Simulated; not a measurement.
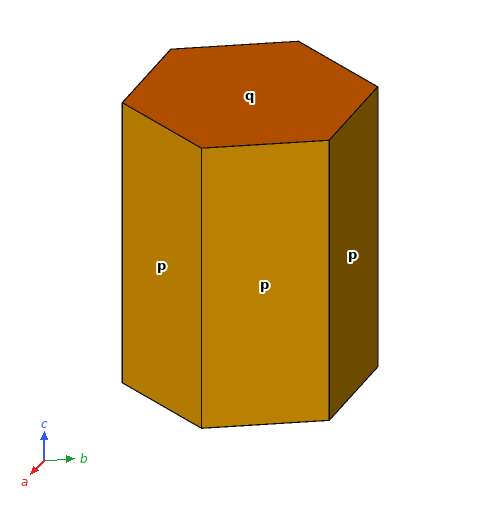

BFDH (Bravais–Friedel–Donnay–Harker) growth shape, computed from the cell and space group alone: each face lies at a distance from the centre proportional to 1/d(hkl), with d taken for the first order that the space group does not extinguish. It ignores bonding, solvent and kinetics. Faces of one form share a colour. Cell of Ti: space group P6/mmm (No. 191), a = 4.616 Å, b = 4.616 Å, c = 2.850 Å, α = 90.00°, β = 90.00°, γ = 120.00°. Origin: the geometry relaxed with DFT, revPBE, plane waves (420 eV) with PAW, scalar-relativistic; the starting structure was generated, so it need not be a known form of this composition. Forms under 0.4 % of the area are left out.

### Give the Miller indices of each colour.

yellow (p): {100} (d = 4.00 Å, 74 % of the area); orange (q): {001} (d = 2.85 Å, 26 % of the area).

The revPBE relaxation behind this (3 atoms in its input) took 6.6 s of wall time on 2 threads (processor not recorded). The program was a development build.
